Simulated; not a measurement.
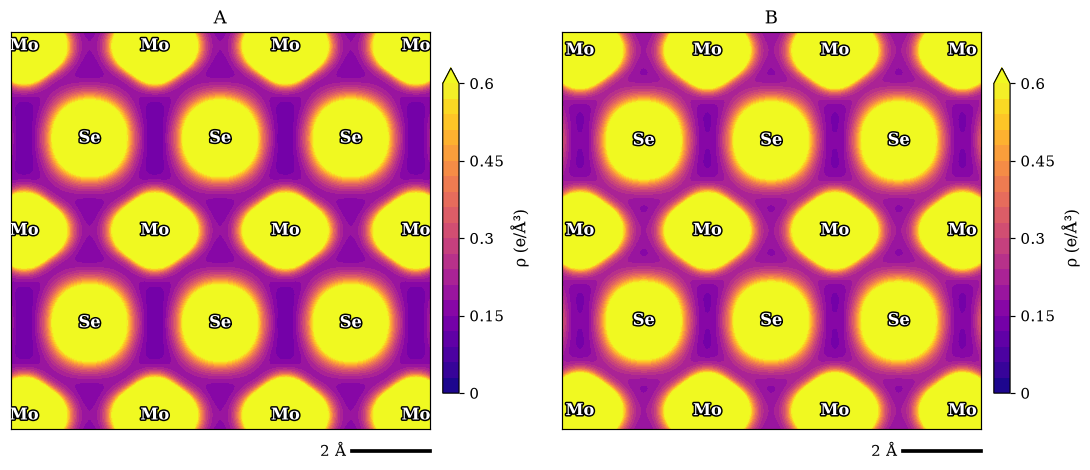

MoSe. The valence charge density (pseudo) of two cells that differ in size, on the (011) plane of each (indices in the axes of the calculation cell), at one length scale and on one colour scale; one has 17.6 and the other 19.0 Å³ an atom.

Space group Pm-3m; started from the CsCl (B2) prototype, which need not be the ambient phase; computed without spin polarisation.

These are results of DFT PBE+U, scalar-relativistic, plane waves, PAW, not measurements.

Core electrons are frozen (PAW), and the valence fields are smoothed inside the atomic spheres.

The larger cell:

```
Mo Se
1.0
     3.36010    0.00000    0.00000
     0.00000    3.36010    0.00000
     0.00000    0.00000    3.36010
Mo Se
1 1
Cartesian
  0.0000 0.0000 0.0000
  1.6801 1.6801 1.6801
```

The smaller cell: a = 3.280 Å, b = 3.280 Å, c = 3.280 Å, α = 90.00°, β = 90.00°, γ = 90.00°.

Which panel shows the smaller cell, and what does the compression change?

Answer. Panel B is the smaller cell, by 7 % in volume. From the larger cell to the smaller, the shortest Mo–Se contact goes from 2.91 to 2.84 Å, and the density at its midpoint from 0.22 to 0.25 e/Å³; the pressure goes from −2.5 to 3.9 GPa; the Kohn–Sham gap goes from 0.70 eV to 0.28 eV.

Timing: of two timed runs behind this (PBE+U single point; inputs of 2 atoms), the shorter needed 29 s of wall time and the longer 32 s, on one thread of Arm Neoverse V1. Launch command: `dft run input.yaml --threads 1 --pin off --max-ram 2560MiB --backend cpu --events-out ev --progress --plain --runs-dir out`. The hosts were shared with other jobs. The program was a development build.
